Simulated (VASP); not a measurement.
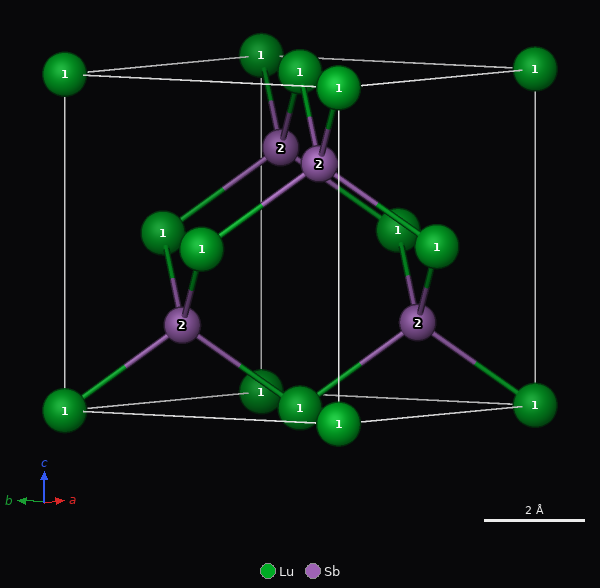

The structure (ball-and-stick view of the cell 4 times as large as that of the calculation, set on its symmetry axes, seen at an oblique angle; atoms are numbered from 1 in the order of the input). Near neighbours in the crystal (not all of them lie inside the picture): Lu has 4 Sb at 2.95 Å; Sb has 4 Lu at 2.95 Å.

## Run report: LuSb, band-structure calculation

LuSb (F-43m, 2 atoms in the cell), computed with DFT, r2SCAN, plane waves, PAW (VASP 6.6.1).

The structure was built on a prototype by a generator. The geometry comes from this level: r2SCAN.

**OSZICAR**
```
N       E                     dE             d eps       ncg     rms          rms(c)
DAV:   1    -0.149239476083E+02   -0.14924E+02   -0.61804E+03   660   0.921E+02
DAV:   2    -0.647426654868E+02   -0.49819E+02   -0.46172E+02   762   0.334E+02
DAV:   3    -0.670057702056E+02   -0.22631E+01   -0.22482E+01   660   0.467E+01
DAV:   4    -0.670318050193E+02   -0.26035E-01   -0.26018E-01   664   0.416E+00
DAV:   5    -0.670327296552E+02   -0.92464E-03   -0.92456E-03   640   0.794E-01    0.207E+01
DAV:   6    -0.652361883489E+02    0.17965E+01   -0.80003E-01   768   0.170E+01    0.117E+01
DAV:   7    -0.652590911369E+02   -0.22903E-01   -0.57851E-01   842   0.830E+00    0.219E+00
DAV:   8    -0.652532242767E+02    0.58669E-02   -0.34693E-02   814   0.220E+00    0.435E-01
DAV:   9    -0.652535259463E+02   -0.30167E-03   -0.51320E-03   818   0.809E-01    0.250E-01
DAV:  10    -0.652535858430E+02   -0.59897E-04   -0.45874E-04   824   0.216E-01    0.853E-02
DAV:  11    -0.652536208360E+02   -0.34993E-04   -0.76828E-05   706   0.883E-02    0.330E-02
DAV:  12    -0.652536256311E+02   -0.47952E-05   -0.46761E-06   726   0.231E-02    0.818E-03
DAV:  13    -0.652536254119E+02    0.21922E-06   -0.14355E-06   778   0.168E-02    0.138E-03
DAV:  14    -0.652536252582E+02    0.15371E-06   -0.66293E-08   350   0.225E-03    0.575E-04
DAV:  15    -0.652536251805E+02    0.77709E-07   -0.16518E-08   326   0.532E-03
   1 F= -.65253625E+02 E0= -.65253625E+02  d E =-.323237E-13
       N       E                     dE             ncg
DAV:   1    -0.408715582510E+03   -0.29076E+04      252
DAV:   2    -0.701963795413E+03   -0.29325E+03      288
DAV:   3    -0.713243302021E+03   -0.11280E+02      260
DAV:   4    -0.713359502118E+03   -0.11620E+00      236
DAV:   5    -0.713365650939E+03   -0.61488E-02      236
DAV:   6    -0.713365901105E+03   -0.25017E-03      274
DAV:   7    -0.713365905955E+03   -0.48501E-05      236
DAV:   8    -0.713365906137E+03   -0.18162E-06      236
DAV:   9    -0.713365906147E+03   -0.97050E-08      156
```

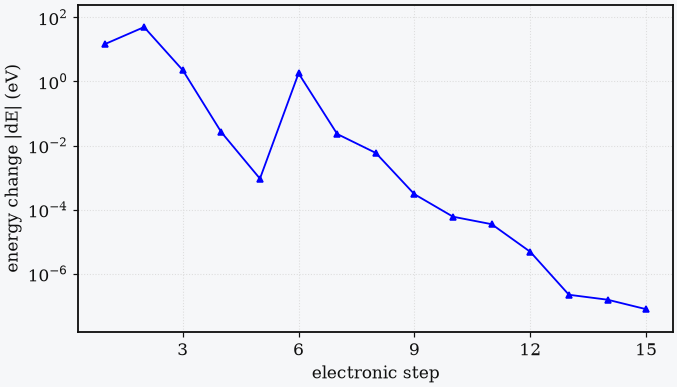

Convergence of the self-consistent field: energy change |dE| against the electronic step. It takes 15 electronic steps. The density is held fixed in the first few steps, and dE rises again when its update begins.

**Parts of OUTCAR**
```
k-points           NKPTS =     16   k-points in BZ     NKDIM =     16   number of bands    NBANDS=     14

   NELECT =      14.0000    total number of electrons

   dimension x,y,z NGX =    36 NGY =   36 NGZ =   36
   dimension x,y,z NGXF=    72 NGYF=   72 NGZF=   72

  energy-cutoff  :      520.00
  volume of cell :       78.75
      direct lattice vectors                 reciprocal lattice vectors
     0.000000000  3.402038910  3.402038910    -0.146970688  0.146970688  0.146970688
     3.402038910  0.000000000  3.402038910     0.146970688 -0.146970688  0.146970688
     3.402038910  3.402038910  0.000000000     0.146970688  0.146970688 -0.146970688

 k-points in reciprocal lattice and weights: KPOINTS created by Atomic Simulation Env
   0.00000000  0.00000000  0.00000000       0.005
   0.16666667  0.00000000  0.00000000       0.037
   0.33333333  0.00000000  0.00000000       0.037
   0.50000000  0.00000000  0.00000000       0.019
   0.16666667  0.16666667  0.00000000       0.028
   0.33333333  0.16666667  0.00000000       0.111
   0.50000000  0.16666667  0.00000000       0.111
  -0.33333333  0.16666667  0.00000000       0.111
  -0.16666667  0.16666667  0.00000000       0.056
   0.33333333  0.33333333  0.00000000       0.028
   0.50000000  0.33333333  0.00000000       0.111
  -0.33333333  0.33333333  0.00000000       0.056
   0.50000000  0.50000000  0.00000000       0.014
   0.50000000  0.33333333  0.16666667       0.111
  -0.33333333  0.33333333  0.16666667       0.111
  -0.33333333  0.50000000  0.16666667       0.056

 E-fermi :   1.4176

 k-point     1 :       0.0000    0.0000    0.0000
  band No.  band energies     occupation
      1     -26.1090      2.00000
      2     -26.1089      2.00000
      3     -26.1089      2.00000
      4      -7.0294      2.00000
      5       1.0125      2.00000
      6       1.0125      2.00000
      7       1.0126      2.00000
      8       4.7986      0.00000
      9       4.9995      0.00000
     10       4.9995      0.00000
     11       8.5416      0.00000
     12       8.5416      0.00000
     13       8.5417      0.00000
     14       9.2272      0.00000

 k-point     2 :       0.1667    0.0000    0.0000
  band No.  band energies     occupation
      1     -26.1139      2.00000
      2     -26.1097      2.00000
      3     -26.1097      2.00000
      4      -6.8650      2.00000
      5       0.4532      2.00000
      6       1.0753      2.00000
      7       1.0753      2.00000
      8       4.8816      0.00000
      9       4.8816      0.00000
     10       5.6643      0.00000
     11       7.0899      0.00000
     12       8.3069      0.00000
     13       8.3070      0.00000
     14       8.9196      0.00000

 k-point     3 :       0.3333    0.0000    0.0000
  band No.  band energies     occupation
      1     -26.1239      2.00000
      2     -26.1113      2.00000
      3     -26.1113      2.00000
      4      -6.4994      2.00000
      5      -0.3601      2.00000
      6       1.1797      2.00000
      7       1.1798      2.00000
      8       4.9425      0.00000
      9       4.9425      0.00000
     10       5.2918      0.00000
     11       6.7209      0.00000
     12       7.2396      0.00000
     13       7.2397      0.00000
     14       9.4605      0.00000

 k-point     4 :       0.5000    0.0000    0.0000
  band No.  band energies     occupation
      1     -26.1288      2.00000
      2     -26.1121      2.00000
      3     -26.1120      2.00000
      4      -6.2927      2.00000
      5      -0.7066      2.00000
      6       1.2183      2.00000
      7       1.2184      2.00000
      8       4.6306      0.00000
      9       5.2489      0.00000
     10       5.2489      0.00000
     11       6.4798      0.00000
     12       6.4798      0.00000
     13       6.7673      0.00000
     14      10.9043      0.00000

 k-point     5 :       0.1667    0.1667    0.0000
  band No.  band energies     occupation
      1     -26.1141      2.00000
      2     -26.1107      2.00000
      3     -26.1107      2.00000
      4      -6.8094      2.00000
      5       0.3547      2.00000
      6       1.0771      2.00000
      7       1.0771      2.00000
      8       4.4285      0.00000
      9       5.1663      0.00000
     10       6.0167      0.00000
     11       7.4403      0.00000
     12       7.6261      0.00000
     13       7.6261      0.00000
     14       8.8167      0.00000

 k-point     6 :       0.3333    0.1667    0.0000
  band No.  band energies     occupation
      1     -26.1215      2.00000
      2     -26.1125      2.00000
      3     -26.1124      2.00000
      4      -6.5063      2.00000
      5      -0.2125      2.00000
      6       1.0618      2.00000
      7       1.1719      2.00000
      8       4.2116      0.00000
      9       5.2970      0.00000
     10       5.5485      0.00000
     11       6.8746      0.00000
     12       7.0916      0.00000
     13       7.6555      0.00000
     14       9.1675      0.00000

 k-point     7 :       0.5000    0.1667    0.0000
  band No.  band energies     occupation
      1     -26.1274      2.00000
      2     -26.1146      2.00000
      3     -26.1131      2.00000
      4      -6.2327      2.00000
      5      -0.5420      2.00000
      6       0.8557      2.00000
      7       1.2531      2.00000
      8       4.2534      0.00000
      9       4.9295      0.00000
     10       5.2924      0.00000
     11       6.4447      0.00000
     12       6.8516      0.00000
     13       7.5297      0.00000
     14      10.2535      0.00000

 k-point     8 :      -0.3333    0.1667    0.0000
  band No.  band energies     occupation
      1     -26.1259      2.00000
      2     -26.1150      2.00000
      3     -26.1120      2.00000
      4      -6.3031      2.00000
      5      -0.4215      2.00000
      6       0.7840      2.00000
      7       1.2656      2.00000
      8       4.5725      0.00000
      9       4.7437      0.00000
     10       5.2777      0.00000
     11       6.5713      0.00000
     12       7.2419      0.00000
     13       7.4724      0.00000
     14       9.5744      0.00000

 k-point     9 :      -0.1667    0.1667    0.0000
  band No.  band energies     occupation
      1     -26.1190      2.00000
      2     -26.1127      2.00000
      3     -26.1104      2.00000
      4      -6.6301      2.00000
      5       0.0124      2.00000
      6       0.9569      2.00000
      7       1.1817      2.00000
      8       4.5808      0.00000
      9       5.0666      0.00000
     10       5.8727      0.00000
     11       6.7210      0.00000
     12       7.2268      0.00000
     13       8.2571      0.00000
     14       8.9185      0.00000

 k-point    10 :       0.3333    0.3333    0.0000
  band No.  band energies     occupation
      1     -26.1242      2.00000
      2     -26.1143      2.00000
      3     -26.1143      2.00000
      4      -6.3138      2.00000
      5      -0.5066      2.00000
      6       1.2519      2.00000
      7       1.2519      2.00000
      8       3.5552      0.00000
      9       5.2196      0.00000
     10       5.5492      0.00000
     11       6.3521      0.00000
     12       6.3521      0.00000
     13       8.2993      0.00000
     14       9.5431      0.00000

 k-point    11 :       0.5000    0.3333    0.0000
  band No.  band energies     occupation
      1     -26.1274      2.00000
      2     -26.1169      2.00000
      3     -26.1151      2.00000
      4      -6.1011      2.00000
      5      -0.6195      2.00000
      6       0.9203      2.00000
      7       1.3289      2.00000
      8       3.4901      0.00000
      9       4.6641      0.00000
     10       5.4640      0.00000
     11       6.1883      0.00000
     12       6.2876      0.00000
     13       9.1663      0.00000
     14       9.7907      0.00000

 k-point    12 :      -0.3333    0.3333    0.0000
  band No.  band energies     occupation
      1     -26.1264      2.00000
      2     -26.1190      2.00000
      3     -26.1140      2.00000
      4      -6.0982      2.00000
      5      -0.2887      2.00000
      6       0.2924      2.00000
      7       1.3341      2.00000
      8       3.7406      0.00000
      9       4.9583      0.00000
     10       5.0977      0.00000
     11       6.4485      0.00000
     12       6.7541      0.00000
     13       9.0239      0.00000
     14       9.2902      0.00000

 k-point    13 :       0.5000    0.5000    0.0000
  band No.  band energies     occupation
      1     -26.1293      2.00000
      2     -26.1161      2.00000
      3     -26.1161      2.00000
      4      -6.0283      2.00000
      5      -0.8455      2.00000
      6       1.3703      2.00000
      7       1.3704      2.00000
      8       3.2192      0.00000
      9       4.2929      0.00000
     10       5.7750      0.00000
     11       5.7969      0.00000
     12       5.7969      0.00000
     13       9.6457      0.00000
     14       9.9911      0.00000

 k-point    14 :       0.5000    0.3333    0.1667
  band No.  band energies     occupation
      1     -26.1252      2.00000
      2     -26.1164      2.00000
      3     -26.1135      2.00000
      4      -6.2410      2.00000
      5      -0.3900      2.00000
      6       0.7304      2.00000
      7       1.2645      2.00000
      8       3.9677      0.00000
      9       4.7763      0.00000
     10       5.4642      0.00000
     11       6.3982      0.00000
     12       6.9830      0.00000
     13       8.5106      0.00000
     14       9.2813      0.00000

 k-point    15 :      -0.3333    0.3333    0.1667
  band No.  band energies     occupation
      1     -26.1267      2.00000
      2     -26.1181      2.00000
      3     -26.1146      2.00000
      4      -6.0982      2.00000
      5      -0.3237      2.00000
      6       0.3755      2.00000
      7       1.2747      2.00000
      8       3.7239      0.00000
      9       4.9042      0.00000
     10       5.2398      0.00000
     11       6.3531      0.00000
     12       6.8101      0.00000
     13       8.7105      0.00000
     14      10.0163      0.00000

 k-point    16 :      -0.3333    0.5000    0.1667
  band No.  band energies     occupation
      1     -26.1275      2.00000
      2     -26.1179      2.00000
      3     -26.1162      2.00000
      4      -6.0285      2.00000
      5      -0.4946      2.00000
      6       0.6143      2.00000
      7       1.2644      2.00000
      8       3.4017      0.00000
      9       4.7503      0.00000
     10       5.4324      0.00000
     11       5.9288      0.00000
     12       6.6090      0.00000
     13       9.7851      0.00000
     14       9.8274      0.00000

  Total       -0.0744099     -0.0744099     -0.0744099     -0.0000000      0.0000000     -0.0000000
  in kB       -1.5138880     -1.5138880     -1.5138880     -0.0000000      0.0000000     -0.0000000
  external PRESSURE =      -1.5138880 kB  Pullay stress =       0.0000000 kB

 POSITION                                       TOTAL-FORCE (eV/Angst)
 -----------------------------------------------------------------------------------
      0.00000      0.00000      0.00000         0.000000      0.000000      0.000000
      1.70102      1.70102      1.70102        -0.000000     -0.000000     -0.000000
 -----------------------------------------------------------------------------------
    total drift:                                0.000001      0.000001      0.000001

  FREE ENERGIE OF THE ION-ELECTRON SYSTEM (eV)
  ---------------------------------------------------
  free  energy   TOTEN  =       -65.2536251805 eV

  energy  without entropy=      -65.2536251805  energy(sigma->0) =      -65.25362518
```

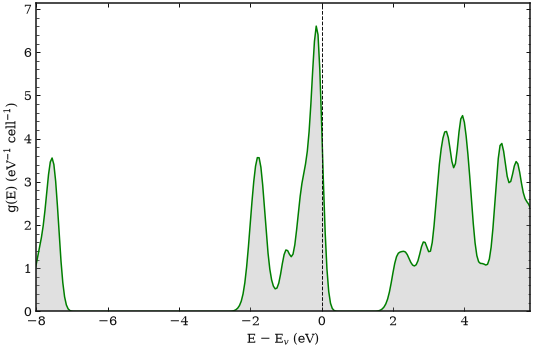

Density of states (the curve is built from the levels of the k mesh with Gaussians 0.3 eV wide, which also blur the band edges), with energies from the valence-band top. There is a gap of 1.85 eV on the k-point mesh. Small ripples come from the finite k-point mesh.

The run was set up as follows.

**INCAR**
```
ENCUT = 520.000000
SIGMA = 0.010000
EDIFF = 1.00e-07
ALGO = Normal
METAGGA = R2SCAN
PREC = Accurate
IBRION = -1
ISIF = 2
ISMEAR = 0
NBANDS = 14
NELM = 120
NSW = 0
LASPH = .TRUE.
LCHARG = .FALSE.
LWAVE = .FALSE.
LREAL = .FALSE.
```

**KPOINTS**
```
KPOINTS created by Atomic Simulation Environment
0
Gamma
6 6 6
0 0 0
```

**KPOINTS_OPT**
```
special points
6
Reciprocal
0.0000000000 0.0000000000 0.0000000000 1
0.5000000000 0.0000000000 0.5000000000 1
0.5000000000 0.2500000000 0.7500000000 1
0.3750000000 0.3750000000 0.7500000000 1
0.5000000000 0.5000000000 0.5000000000 1
0.6250000000 0.2500000000 0.6250000000 1
```

**POSCAR**
```
Lu Sb
 1.0000000000000000
     0.0000000000000000    3.4020389097477972    3.4020389097477972
     3.4020389097477972    0.0000000000000000    3.4020389097477972
     3.4020389097477972    3.4020389097477972    0.0000000000000000
 Lu  Sb
   1   1
Cartesian
  0.0000000000000000  0.0000000000000000  0.0000000000000000
  1.7010194548738986  1.7010194548738986  1.7010194548738986
```

Launched with:
```bash
mpirun -np 1 vasp_std
```

**Results in brief**

```csv
quantity,value
outcome,converged
space group (tolerance 0.01 Å),F-43m (216)
electrons treated,14
free energy,−65.2536 eV
Fermi energy,1.418 eV
band gap,1.85 eV
pressure,−0.15 GPa
largest force (length of the vector),under 0.001 eV/Å
hardware,"1 CPU thread, shared host"
wall time,74 s
peak memory,0.23 GiB
```

**Remarks**

Spin-orbit coupling is left out, which matters for Sb.

Hardware used: one MPI rank of Intel Xeon Platinum 8488C. The machine was shared with other jobs.
